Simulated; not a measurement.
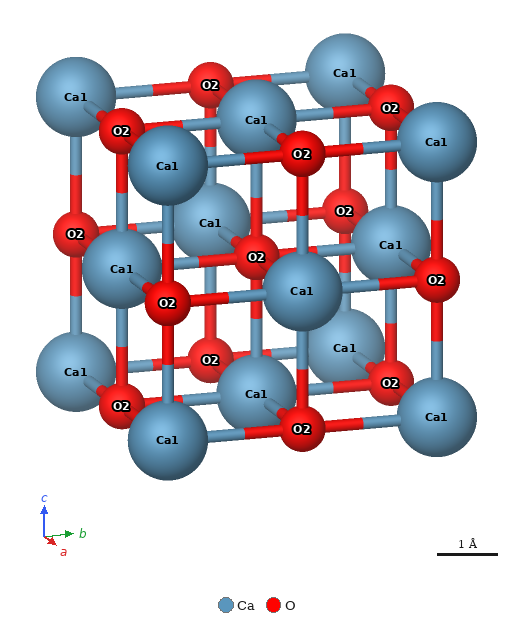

Figure 1. The structure as given in the input (ball-and-stick view of the cell 4 times as large as that of the calculation, set on its symmetry axes, seen slightly off an axis; atoms are numbered from 1 in the order of the input). An atom can appear more than once, as a periodic image.

**Mending a single-point calculation on CaO**

System: CaO (Fm-3m, 2 atoms in the cell).
Method of run 1: DFT, PBE, plane waves, PAW, no spin polarisation.

The structure was built on a prototype by a generator. Some settings of this run were made unusual or wrong on purpose. The geometry comes from this level: r2SCAN. Text and figures count atoms from 1; the logs count them from 0 in places.

**Input file, run 1**
```yaml
crystal:
  lattice:
    - [0.0, 2.3975501188, 2.3975501188]
    - [2.3975501188, 0.0, 2.3975501188]
    - [2.3975501188, 2.3975501188, 0.0]
  atoms:
    - { symbol: Ca, position: [0.0, 0.0, 0.0] }
    - { symbol: O, position: [0.5, 0.5, 0.5] }
kpoints:
  mp_grid: { grid: [1, 1, 8] }
hamiltonian:
  xc: pbe
scf:
  occupations: { method: fixed }
  n_extra_bands: 4
output:
  forces: true
  stress: true
  eigenvalues: true
```

Launched with:
```bash
dft run input.yaml --threads 4 --pin off --max-ram 3686MiB --backend cpu --events-out ev --progress --plain --runs-dir out
```

Hardware: 4 threads of Arm Neoverse N1, 60 GiB of memory available, shared host.

**Output, shortened to warnings, some set-up lines, iterations and results (run 1)**
```
Warning: crystal.symmetry: narrowed to the stabiliser of the k-point mesh — unitary ops 48 → 12; excluded 36 operations that carry a point of the 1×1×8 mesh (shift [0, 0, 0]) off the mesh (the run samples exactly the mesh kpoints.mp_grid names, as under crystal.symmetry.detect: false, and its converged state has the mesh's symmetry, not the crystal's; ε∞, the Born charges and the force constants …
Basis set: ecut = 420 eV, 537 PW (Γ), exchange–correlation on 48×48×48 points (8 copies of the dense FFT grid, shifted against one another)
Symmetry: 12 space group operations
k-points: 5 of 8
Initial density: superposition of atomic densities (neutral atoms: chi_scale 0, normalization atom), corrected by the library's trained network
[...]
SCF iter   1: F=—  HF=-2385.705324 eV  |F-HF|=—  |Δ(HF+E_count)|=         —  Δρ=4.18e-2  dr2=3.78e-1  ethr=1.77e-3  ⟨swp⟩=4.0  Hψ=332  notcnv=0
SCF iter   2: F=—  HF=-2385.717465 eV  |F-HF|=—  |Δ(HF+E_count)|=   1.21e-2  Δρ=3.40e-2  dr2=2.34e-1  ethr=1.77e-3  ⟨swp⟩=2.0  Hψ=140  notcnv=0
SCF iter   3: F=—  HF=-2385.679788 eV  |F-HF|=—  |Δ(HF+E_count)|=   3.77e-2  Δρ=1.20e-2  dr2=2.21e-2  ethr=1.47e-3  ⟨swp⟩=2.0  Hψ=92  notcnv=0  defer=3
SCF iter   4: F=—  HF=-2385.690202 eV  |F-HF|=—  |Δ(HF+E_count)|=   1.04e-2  Δρ=1.39e-3  dr2=4.19e-4  ethr=1.38e-4  ⟨swp⟩=3.0  Hψ=108  notcnv=0  defer=4
SCF iter   5: F=—  HF=-2385.690408 eV  |F-HF|=—  |Δ(HF+E_count)|=   2.05e-4  Δρ=2.71e-4  dr2=8.56e-6  ethr=2.62e-6  ⟨swp⟩=2.0  Hψ=91  notcnv=0  defer=7
SCF iter   6: F=—  HF=-2385.690425 eV  |F-HF|=—  |Δ(HF+E_count)|=   1.75e-5  Δρ=2.60e-5  dr2=1.16e-7  ethr=5.35e-8  ⟨swp⟩=2.0  Hψ=89  notcnv=0  defer=3
SCF iter   7: F=-2385.690425 eV  HF=-2385.690425 eV  |F-HF|=2.53e-9  |Δ(HF+E_count)|=   1.05e-7  Δρ=3.58e-6  dr2=1.74e-9  ethr=6.25e-10  ⟨swp⟩=5.8  Hψ=313  notcnv=0
SCF 1 converged in 7 iterations: F = -2385.690425 eV  dr2 = 1.74e-9
SCF converged after 7 iterations
Free energy (F): -2385.690425 eV
Harris-Foulkes:  -2385.690425 eV  (|F-HF|=2.53e-9)
Internal energy: -2385.690425 eV  (E = F + TS)
E sigma→0 (E₀):  -2385.690425 eV
Fermi energy:    8.349444 eV
--- Per-component energies (eV) ---
  E_band       = -93.223752
  E_kinetic    = 460.716220
  E_local      = -893.922067  (includes V_loc(G=0)·N_el)
  E_nonlocal   = 111.922633
  E_hartree    = 299.026408
  E_xc         = -213.918711
  E_vxc        = -269.148218  (∫ρ·V_xc dr)
  E_paw        = -1016.925345  (= ΣΔE_a)
  E_vpaw       = -100.848187  (= ΣTr[D̂ρ^β])
  E_aug_tail   = 0.002495  (compensation charges beyond the density's cutoff)
  E_ewald      = -1132.592058
  E_smearing   = -0.000000  (= −TS)
  E_closure    = 0.000000  (closes the sum)
  Σ components = -2385.690425   (vs F -2385.690425, Δ=0.00e0)
--- Forces (eV/Å), atoms counted from 1 ---
  atom   1  Ca    -0.00000000     0.00000000     0.00000000
  atom   2  O      0.00000000     0.00000000     0.00000000
  max |Σ_I F_I| component: 1.68e-29 eV/Å
--- Stress (GPa, compression-positive) ---
       11.767714     -23.497439      23.497439
      -23.497439      11.767714      23.497439
       23.497439      23.497439      11.767714
  P = ⅓ Tr σ = 11.7677 GPa (117.677 kbar)
```

**What should be changed in this input?**

Some settings of this run were drawn to be unusual or wrong. It converged; results that depend on the unusual settings are not reference values. Warnings of the run: the k-point mesh lowers the symmetry that the run can use. The mesh needn't hold the band edges, so the true gap of this method can differ.

A run of the same system that converges differs from this input as follows (lines with − go, lines with + come):
```diff
-  mp_grid: { grid: [1, 1, 8] }
+  mp_grid: { grid: [6, 6, 6] }
```

**Output, shortened to warnings, some set-up lines, iterations and results (run 2)**
```
Basis set: ecut = 420 eV, 537 PW (Γ), exchange–correlation on 48×48×48 points (8 copies of the dense FFT grid, shifted against one another)
Symmetry: 48 space group operations
k-points: 16 of 216
Initial density: superposition of atomic densities (neutral atoms: chi_scale 0, normalization atom), corrected by the library's trained network
[...]
SCF iter   1: F=—  HF=-2387.717712 eV  |F-HF|=—  |Δ(HF+E_count)|=         —  Δρ=8.57e-4  dr2=1.39e-4  ethr=1.77e-3  ⟨swp⟩=4.8  Hψ=1115  notcnv=0  defer=5
SCF iter   2: F=—  HF=-2387.717780 eV  |F-HF|=—  |Δ(HF+E_count)|=   6.84e-5  Δρ=1.48e-3  dr2=5.86e-4  ethr=8.67e-7  ⟨swp⟩=2.1  Hψ=479  notcnv=0  defer=26
SCF iter   3: F=—  HF=-2387.717682 eV  |F-HF|=—  |Δ(HF+E_count)|=   9.82e-5  Δρ=5.40e-4  dr2=8.18e-5  ethr=8.67e-7  ⟨swp⟩=2.0  Hψ=272  notcnv=0  defer=10
SCF iter   4: F=—  HF=-2387.717728 eV  |F-HF|=—  |Δ(HF+E_count)|=   4.55e-5  Δρ=1.97e-4  dr2=9.31e-6  ethr=5.11e-7  ⟨swp⟩=2.0  Hψ=267  notcnv=0  defer=1
SCF iter   5: F=—  HF=-2387.717727 eV  |F-HF|=—  |Δ(HF+E_count)|=   5.71e-7  Δρ=1.25e-4  dr2=4.45e-6  ethr=5.82e-8  ⟨swp⟩=1.0  Hψ=192  notcnv=0  defer=4
SCF iter   6: F=—  HF=-2387.717726 eV  |F-HF|=—  |Δ(HF+E_count)|=   8.16e-7  Δρ=5.76e-5  dr2=9.46e-7  ethr=2.78e-8  ⟨swp⟩=1.4  Hψ=199  notcnv=0  defer=2
SCF iter   7: F=—  HF=-2387.717726 eV  |F-HF|=—  |Δ(HF+E_count)|=   1.92e-7  Δρ=1.93e-5  dr2=1.07e-7  ethr=5.91e-9  ⟨swp⟩=1.9  Hψ=214  notcnv=0  defer=2
SCF iter   8: F=-2387.717726 eV  HF=-2387.717726 eV  |F-HF|=7.32e-9  |Δ(HF+E_count)|=   2.27e-8  Δρ=5.48e-6  dr2=8.51e-9  ethr=6.25e-10  ⟨swp⟩=6.2  Hψ=922  notcnv=0
SCF 1 converged in 8 iterations: F = -2387.717726 eV  dr2 = 8.51e-9
SCF converged after 8 iterations
Free energy (F): -2387.717726 eV
Harris-Foulkes:  -2387.717726 eV  (|F-HF|=7.32e-9)
Internal energy: -2387.717726 eV  (E = F + TS)
E sigma→0 (E₀):  -2387.717726 eV
Fermi energy:    7.772422 eV
--- Per-component energies (eV) ---
  E_band       = -99.480988
  E_kinetic    = 456.485004
  E_local      = -887.908053  (includes V_loc(G=0)·N_el)
  E_nonlocal   = 111.522743
  E_hartree    = 294.500473
  E_xc         = -213.390392
  E_vxc        = -268.487980  (∫ρ·V_xc dr)
  E_paw        = -1016.337868  (= ΣΔE_a)
  E_vpaw       = -100.094510  (= ΣTr[D̂ρ^β])
  E_aug_tail   = 0.002424  (compensation charges beyond the density's cutoff)
  E_ewald      = -1132.592058
  E_smearing   = -0.000000  (= −TS)
  E_closure    = -0.000000  (closes the sum)
  Σ components = -2387.717726   (vs F -2387.717726, Δ=0.00e0)
--- Forces (eV/Å), atoms counted from 1 ---
  atom   1  Ca    -0.00000000     0.00000000    -0.00000000
  atom   2  O      0.00000000    -0.00000000     0.00000000
  max |Σ_I F_I| component: 1.36e-29 eV/Å
--- Stress (GPa, compression-positive) ---
        2.463487       0.000000       0.000000
       -0.000000       2.463487      -0.000000
       -0.000000       0.000000       2.463487
  P = ⅓ Tr σ = 2.4635 GPa (24.635 kbar)
```

**The two runs side by side**

| quantity | run 1 | run 2 |
| --- | --- | --- |
| outcome | converged | converged |
| free energy per atom (eV) | −1192.8452 | −1193.8589 |
| gap on the mesh (eV) | 4.55 | 3.65 |
| pressure (GPa) | 11.77 | 2.46 |
| largest force (eV/Å) | 0.000 | 0.000 |
| SCF iterations | 7 | 8 |
| irreducible k-points | 5 | 16 |
| plane waves at Γ | 537 | 537 |

The free energy of run 2 is 1013.7 meV per atom lower, which measures how much it depends on this numerical setting. The gap on the mesh goes from 4.55 to 3.65 eV. The pressure goes from 11.77 to 2.46 GPa. The SCF takes 8 iterations against 7. The irreducible k-points go from 5 to 16.

Of two timed runs behind this (inputs of 2 atoms), the shorter needed 0.4 s of wall time and the longer 0.47 s, on 4 threads of Arm Neoverse N1. Among them: PBE single point, 0.47 s. The machines were shared with other jobs. The program was a development build.
